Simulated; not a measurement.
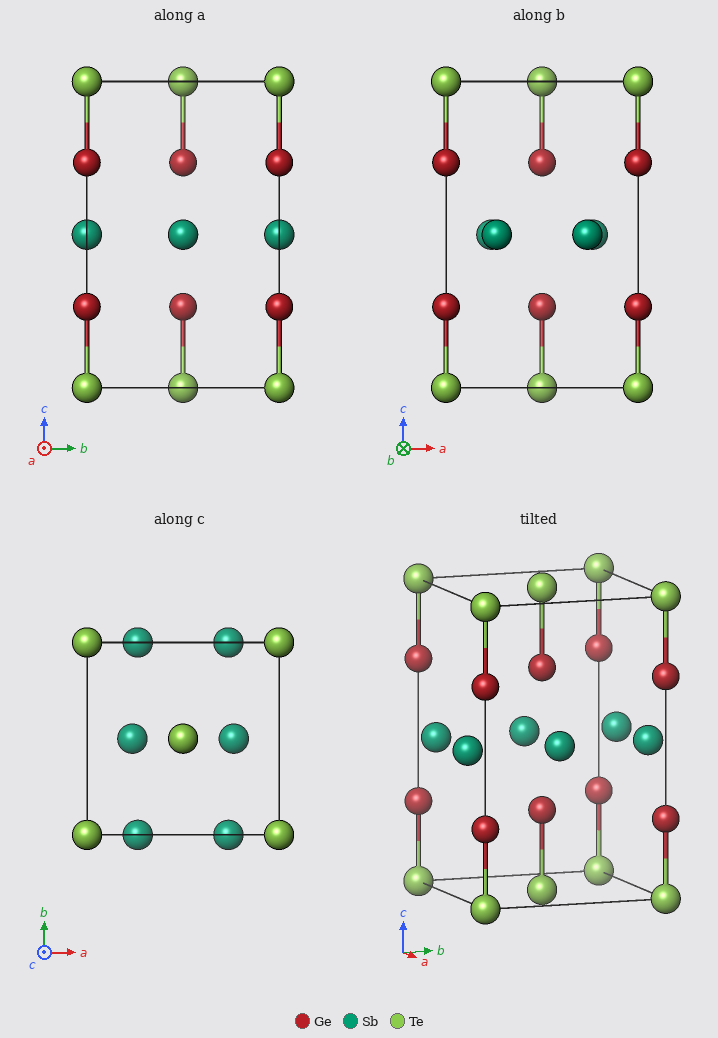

Ball-and-stick representation of a periodic structure, projected along the a axis, along the b axis, along the c axis and slightly off an axis. Atoms at the boundary of the conventional unit cell (the box) are drawn once for each face, edge or corner they touch.

Lattice parameters: a = 6.247 Å, b = 6.261 Å, c = 9.963 Å, α = 90.00°, β = 90.00°, γ = 90.00°.

Convert the drawing into a table of Wyckoff sites, with free fractional coordinates to two decimals.

Answer. Space group Cmmm (No. 65).
```json
{"atom": "Ge", "site": "4k", "x": "0.00", "y": "0.00", "z": "0.74"}
{"atom": "Sb", "site": "4h", "x": "0.26", "y": "0.00", "z": "0.50"}
{"atom": "Te", "site": "2a", "x": "0.00", "y": "0.00", "z": "0.00"}
```

The starting point was a random cell made by a generator, so it need not be a real form of the compound. Earlier steps of the study, as a rule a relaxation of our own, may have changed the cell and positions, so they can lie some per cent off the listed ones. It was set up as input for a calculation with the program.

The PBE cell relaxation behind this (5 atoms in its input) was stopped at its time limit after 23 min of wall time on one thread of AMD EPYC (Zen 3), with a peak memory of 0.73 GiB. The host was shared, so the time is rough. The program was a development build.
